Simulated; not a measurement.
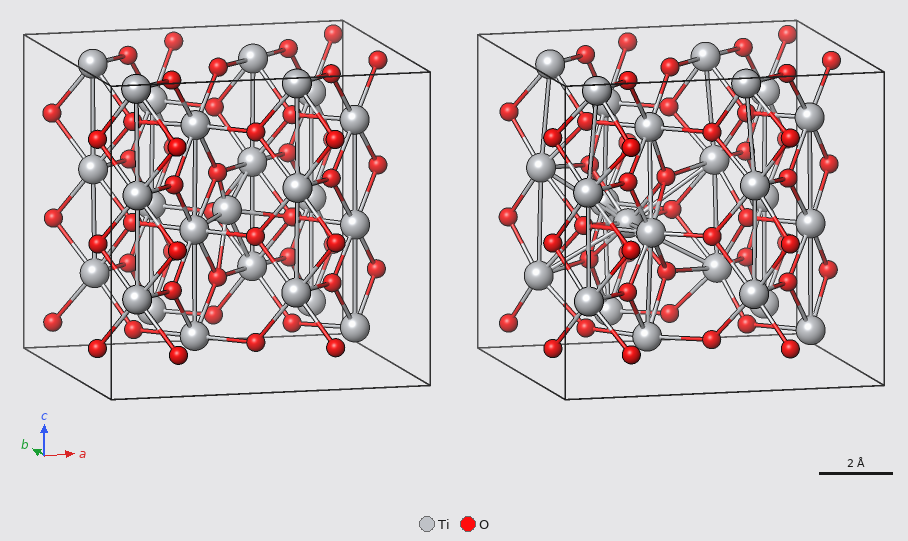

Two geometries of a defect cell of composition Ti$_{25}$O$_{48}$ (cell charge +4), drawn at one scale. One is the start of a relaxation, the other its converged end. The picture is a ball-and-stick view of the cell of the calculation (origin shifted), seen slightly off an axis.

These are results of DFT, PBEsol, PAW, plane waves, not measurements. Settings: plane-wave cutoff 420 eV; k-point mesh 1 × 1 × 1; mesh shifted by (0.25, 0.25, 0.25); no spin polarisation; atoms relaxed in a fixed cell; force threshold 0.03 eV/Å; at most 80 steps.

Question: Which geometry has the lower energy?

Answer: The right one is the relaxed one. The atom that moves furthest is a Ti atom (1.65 Å along [−3 2 −1]). By element the largest moves are Ti 1.65 Å, O 0.25 Å. The lattice vectors keep their values. Among the contacts that change: O–Ti 3.678 → 1.897 Å, O–Ti 1.910 → 3.324 Å, O–Ti 3.398 → 2.092 Å, Ti–Ti 1.788 → 3.001 Å. New near contacts form, among them: O–Ti (2.71 → 1.85 Å), O–Ti (3.40 → 2.09 Å), O–Ti (3.68 → 1.90 Å). Near contacts open, among them: O–Ti (1.91 → 3.32 Å). Among the angles between lasting bonds that change: Ti–Ti–O 168.0° → 90.7°, Ti–Ti–Ti 148.2° → 89.3°, Ti–Ti–O 148.0° → 90.6°. The energy falls by 26.003 eV per cell of the calculation in 15 geometry steps. Largest force component: 45 eV/Å at the start, 0.012 eV/Å at the end.

Limits of the set-up: the cell is charged, on a uniform background, and energies carry no finite-size correction.

The PBEsol relaxation behind this (73 atoms in its input) needed 12 s (wall time) on one NVIDIA GB200 GPU, with 8 threads of Arm Neoverse V2. Launch command: `dft run in.yaml --threads 8 --pin off --max-ram 118750MiB --runs-dir r --events-out ev --progress --plain --backend cuda --devices 0, --max-vram 170GiB`. The host was shared, so the time is rough. The program was a development build.
